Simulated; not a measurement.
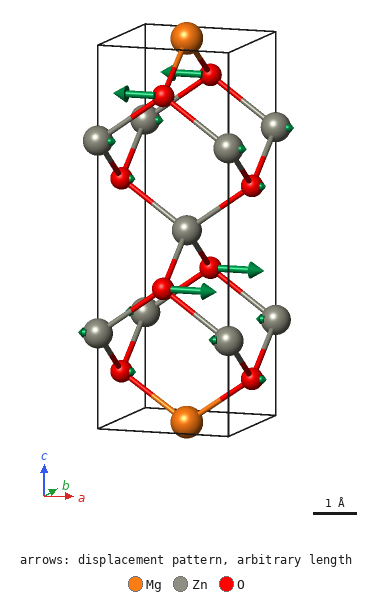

One vibrational mode of crystalline MgZn$_{3}$O$_{4}$ (a generated structure) at the zone centre. The green arrows are the displacements of the atoms (eigenvector over the root of the mass), of arbitrary overall length and sign. Style: ball-and-stick. Shown: the cell of the calculation, slightly off an axis.

Method: DFT PBE, scalar-relativistic, plane waves, PAW.

Input
```yaml
crystal:
  lattice:
    - [3.2737187011, 0.0, 0.0]
    - [0.0, 3.2737187011, 0.0]
    - [0.0, 0.0, 9.1662475008]
  atoms:
    - { symbol: Mg, position: [0.5, 0.5, 0.0] }
    - { symbol: Zn, position: [0.0, 0.0, 0.7511276584] }
    - { symbol: Zn, position: [0.0, 0.0, 0.2488723416] }
    - { symbol: Zn, position: [0.5, 0.5, 0.5] }
    - { symbol: O, position: [0.5, 0.0, 0.8774187315] }
    - { symbol: O, position: [0.0, 0.5, 0.1225812685] }
    - { symbol: O, position: [0.5, 0.0, 0.3745703916] }
    - { symbol: O, position: [0.0, 0.5, 0.6254296084] }
basis:
  ecutwfc: 420
kpoints:
  mp_grid: { grid: [8, 8, 4] }
hamiltonian:
  xc: pbe
scf:
  occupations: { method: fixed }
output:
  eigenvalues: true
phonons:
  method: dfpt
  dielectric: true
  rigid_motions: translations
  eigenvectors: true
  qmesh: [2, 2, 1]
  temperatures: { t_max: 1000, t_step: 100 }
  qpath:
    path:
      - [[0.0, 0.0, 0.0], [0.0, 0.5, 0.0], [0.5, 0.5, 0.0], [0.0, 0.0, 0.0], [0.0, 0.0, 0.5], [0.0, 0.5, 0.5], [0.5, 0.5, 0.5], [0.0, 0.0, 0.5]]
      - [[0.0, 0.5, 0.0], [0.0, 0.5, 0.5]]
      - [[0.5, 0.5, 0.0], [0.5, 0.5, 0.5]]
    npoints: 8
```

Run as
```bash
dft run input.yaml --threads 1 --pin off --max-ram 2560MiB --backend cpu --events-out ev --progress --plain --runs-dir out
```

Frequencies are those without the non-analytic (LO–TO) term.

Describe the mode and give its frequency.

This is the E mode (doubly degenerate; one member of the set is drawn) at 397 cm⁻¹, optical level 9 of 14, counted from below, infrared- and Raman-active by symmetry. The Mg atoms hardly move; it stretches short O–Zn bonds (2.00 Å); the kinetic energy is shared as O 88 %, Zn 12 %. Its infrared intensity is 0.64 (D/Å)²/amu for the set.

Time and hardware: the PBE phonon run behind this took 25 min on one thread of Intel Xeon 6975P-C (Granite Rapids), with a peak memory of 2.1 GiB. The host was shared, so the time is rough. The program was a development build.
